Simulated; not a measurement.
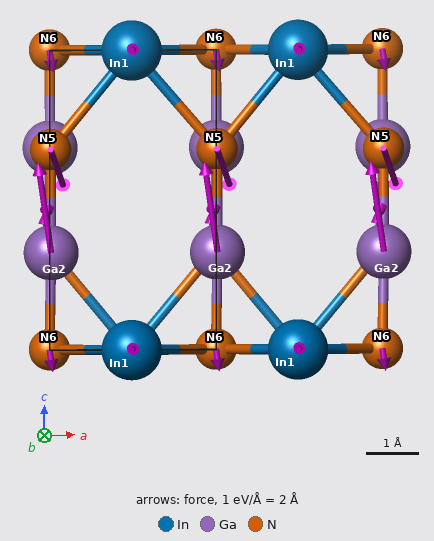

Starting geometry of crystalline InGa₂N₃ (built on the SrCu2O3-65 type type) with the computed forces as purple arrows. Style: ball-and-stick. Shown: the cell of the calculation, reduced to other axes, repeated 2 × 1 × 1 with one cell outlined, along the b axis. Lengths and directions refer to the drawn axes.

Case: shaken.

Computed with an electronic-structure code, DFT, PBEsol, plane waves, PAW. Set-up: plane-wave cutoff 420 eV; k-point mesh 6 × 6 × 6; occupations fermi dirac; smearing width 0.05 eV; no spin polarisation; cell and atoms relaxed; force threshold 0.01 eV/Å; at most 120 steps.

Q: Is this structure relaxed? If not, where do the atoms go?

A: It isn't relaxed: the largest force vector, on a Ga atom, is 1.04 eV/Å. The final displacements have little in common with the starting forces (cosine between the two patterns −0.14). The largest moves relative to the cell, 1.27 Å, are those of N atoms. Largest moves by element: N 1.27 Å, Ga 0.77 Å, In 0.61 Å. Cell: a 3.252 → 3.279 Å (+0.8 %), b 3.937 → 4.669 Å (+18.6 %), c 6.157 → 5.706 Å (−7.3 %), α 72.0° → 65.8°, β 89.3° → 106.7°, γ 88.6° → 90.0°. Volume +1.0 %. Near-neighbour distances that change, for instance: Ga–N 1.978 → 3.940 Å, Ga–N 2.026 → 3.940 Å, Ga–N 3.798 → 1.970 Å, Ga–N 3.720 → 1.970 Å. New bonds form: Ga–N (3.72 → 1.97 Å), Ga–N (3.80 → 1.97 Å). Bonds break: Ga–N (1.98 → 3.94 Å), Ga–N (2.03 → 3.94 Å), In–N (2.52 → 3.69 Å), In–N (2.54 → 3.93 Å). Bond angles that change, for instance: N–In–N 179.0° → 109.8°, N–Ga–N 178.0° → 109.9°, Ga–N–Ga 177.8° → 119.3°. The space group (tolerance 0.01 Å) goes from P1 (No. 1) to Imm2 (No. 44). Over 28 accepted moves (32 points after the start) the energy falls by 5.203 eV per cell of the calculation. The largest force component goes from 0.88 to 0.00031 eV/Å. The pressure goes from 1.21 to 0.00 GPa. The line search rejected the trial step at point 14 of the run, counted from 0. At 3 points the geometry stayed and the basis and grid were re-selected for the new cell (energy shift of 0.131 eV per cell of the calculation at most each time). Cost: 2.6 min on 2 threads of AMD EPYC 9R45 96-Core Processor (Zen 5), with other jobs on the host, peak memory 0.58 GiB.
